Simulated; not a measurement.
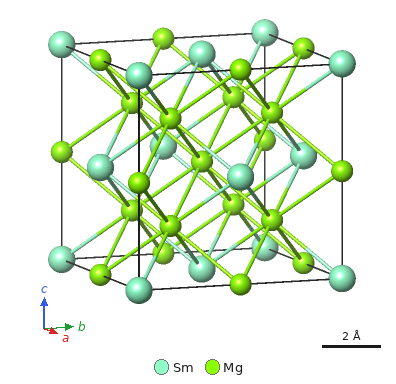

Shown here is a ball-and-stick view of the crystal, taken slightly off an axis. The frame is the conventional unit cell; atoms at its boundary are shown with their periodic copies.

Bond cut-offs: Mg–Mg up to 3.44 Å, Mg–Sm up to 3.68 Å (cut-off distances).

The composition is SmMg3.

What is the name of this structure type?

D0₃ (BiF₃ or Fe₃Al type).

What is the topology of the bonding, in broad terms?

The bonds build a three-dimensional framework.

Starting structure: a structure type known for this compound. The cell was then set to another volume. The program was used for an electronic-structure calculation on it.

Time and hardware: the PBE+U single point behind this (4 atoms in its input) took 12 s of wall time on 2 threads of Arm Neoverse V2, with a peak memory of 0.53 GiB. The host was shared, so the time is rough. The program was a development build.
